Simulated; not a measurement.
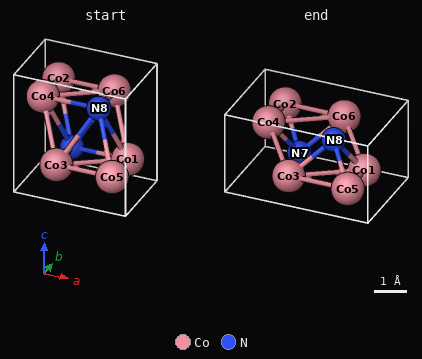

The structure of solid Co$_{3}$N (built on the Ni3Sn (D0_19)_194 type) (coarse preliminary run) before (left) and after (right) a relaxation, at one scale.

The picture is a ball-and-stick view of the cell of the calculation, seen slightly off an axis.

Case: Ni3Sn (D0_19) type (P6_3/mmc, No. 194).

Level of theory: DFT PBE, scalar-relativistic, plane waves, PAW.

Input file:
```yaml
crystal:
  lattice:
    - [4.8025874395, 0.0, 0.0]
    - [-2.4012937198, 4.1591627265, 0.0]
    - [0.0, 0.0, 3.8548174225]
  atoms:
    - { symbol: Co, position: [0.833, 0.666, 0.25], spin: 2.12 }
    - { symbol: Co, position: [0.167, 0.833, 0.75], spin: 2.12 }
    - { symbol: Co, position: [0.334, 0.167, 0.25], spin: 2.12 }
    - { symbol: Co, position: [0.167, 0.334, 0.75], spin: 2.12 }
    - { symbol: Co, position: [0.833, 0.167, 0.25], spin: 2.12 }
    - { symbol: Co, position: [0.666, 0.833, 0.75], spin: 2.12 }
    - { symbol: "N", position: [0.3333333333, 0.6666666667, 0.25], spin: 0.38 }
    - { symbol: "N", position: [0.6666666667, 0.3333333333, 0.75], spin: 0.38 }
basis:
  ecutwfc: 420
kpoints:
  mp_grid: { grid: [6, 6, 4] }
hamiltonian:
  xc: pbe
scf:
  occupations: { method: gaussian, width: 0.1 }
  lower_state_search: "off"
output:
  forces: true
  stress: true
  eigenvalues: true
  populations: true
magnetization:
  spin_polarized: true
relax:
  adjacent_minimum: "off"
  f_tol: 0.04
  max_steps: 70
  cell: { stress_tol: 0.4 }
```

Launched with:
```bash
dft run input.yaml --threads 1 --pin off --max-ram 2560MiB --backend cpu --events-out ev --progress --plain --runs-dir out
```

Describe what moved and what it gained.

Answer. The largest moves relative to the cell, 0.31 Å, are those of Co1, Co2, Co3, Co4, Co5 and Co6. Co4 goes along [1 2 0]. N stays in place. The volume changes by +7.9 %, with a = b 4.803 → 6.150 Å (+28.0 %), c 3.855 → 2.538 Å (−34.2 %). Near-neighbour distances that change, for instance: Co1–Co3 2.406 → 3.612 Å, Co1–N7 2.401 → 3.090 Å, Co1–N8 2.373 → 1.938 Å, Co1–Co3 (another image) 2.396 → 2.537 Å. Among the angles between lasting bonds that change: Co2–N7–Co2 108.7° → 81.8°, Co2–N7–Co4 60.7° → 81.8°, Co2–N7–Co4 146.1° → 135.6°. The space group stays P6_3/mmc (No. 194). The energy falls by 4.093 eV per cell of the calculation in 16 accepted moves (19 points after the start). Largest force component: 0.66 eV/Å at the start, 0.0074 eV/Å at the end. Pressure: 10.26 GPa at the start and 0.27 GPa at the end. At 3 points the geometry stayed and the basis and grid were re-selected for the new cell (energy shift of 0.999 eV per cell of the calculation at most each time).

Limits of the set-up: the k-point mesh is coarse for a cell with partly filled bands.

The PBE cell relaxation behind this (8 atoms in its input) needed 7.4 min of wall time on one thread of Arm Neoverse V2, with a peak memory of 0.51 GiB. The host was shared, so the time is rough. The program was a development build.
